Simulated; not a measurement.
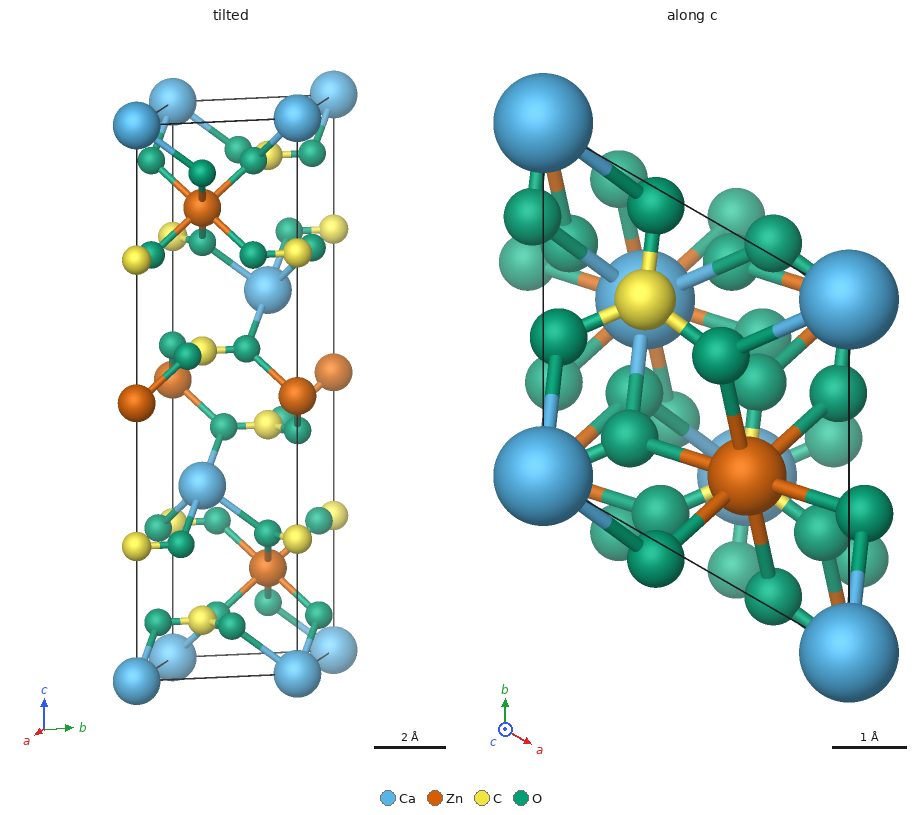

An orthographic ball-and-stick view of the structure, slightly off an axis and along the c axis. One conventional unit cell is framed, with atoms on its boundary repeated. Cell: a = 4.79 Å, b = 4.79 Å, c = 15.95 Å, α = 90.00°, β = 90.00°, γ = 120.00°.

What is drawn is a generated cell, made by putting these elements into a known structure type (the compound may or may not exist in this form); it hasn't been relaxed. A calculation with the program used it as input.

Q: Caption:

A: The stoichiometry is CaZnC$_{2}$O$_{6}$. The lattice is rhombohedral (trigonal R) and the space group R-3 (No. 148). It has 30 atoms to the cell (3 Ca, 3 Zn, 6 C, 18 O). Each Ca atom is coordinated by six O in an octahedral arrangement at about 2.4 Å. Each Zn has six O in an octahedral arrangement at about 2.1 Å. Each C has three O in a trigonal planar arrangement at about 1.3 Å. O is surrounded by one Zn, one C and one Ca in a distorted trigonal planar arrangement (about 2.1 Å to Zn, 1.3 Å to C, 2.4 Å to Ca). With all bonds counted the structure is a three-dimensional framework. Leaving out the bonds to Ca, what remains is ZnC2O6 layers parallel to (001).

Theory: DFT, PAW plane waves, r2SCAN. Numerical settings: an energy cutoff of 500 eV, k-points about 0.26 Å⁻¹ apart, Fermi-Dirac smearing of 0.016 eV, no spin polarisation.

Q: Is it conducting or gapped at this level?

A: An insulator at this level, with a gap of 4.84 eV on the k-mesh.

Q: What does a Bader analysis give?

A: Ca +1.67 e; Zn +1.47 e; C +2.39 e; O -1.32 e.

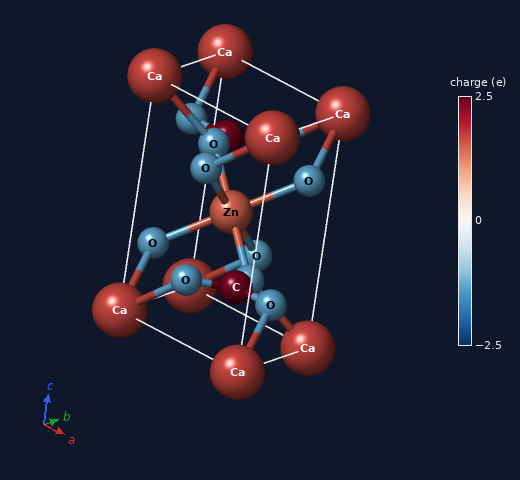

The atoms coloured by those charges. The run's cell of 10 atoms is drawn, so axes and origin can differ from the first picture.

Q: Is the structure in equilibrium?

A: No. The largest force is 0.31 eV/Å, on O. The pressure is 2.4 GPa, so the cell would expand.

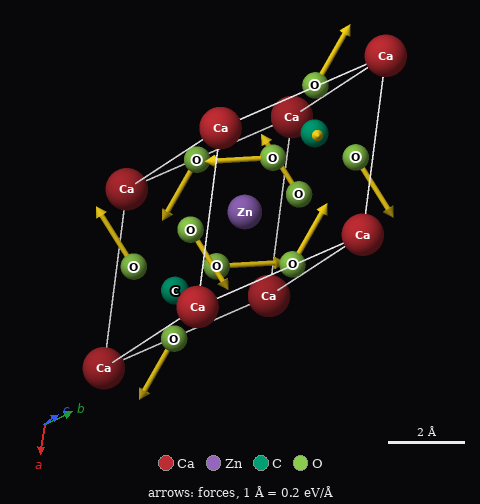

The forces as arrows. The run's cell of 10 atoms is drawn, so axes and origin can differ from the first picture.

Cost: the run behind this (10 atoms in its input) needed 2.1 min of wall time on one thread of Arm Neoverse V1, with a peak memory of 0.73 GiB. Command: `dft run input.yaml --threads 1 --pin off --max-ram 2560MiB --backend cpu --events-out ev --progress --plain --runs-dir out`. The host was shared, so the time is rough. The program was a development build.
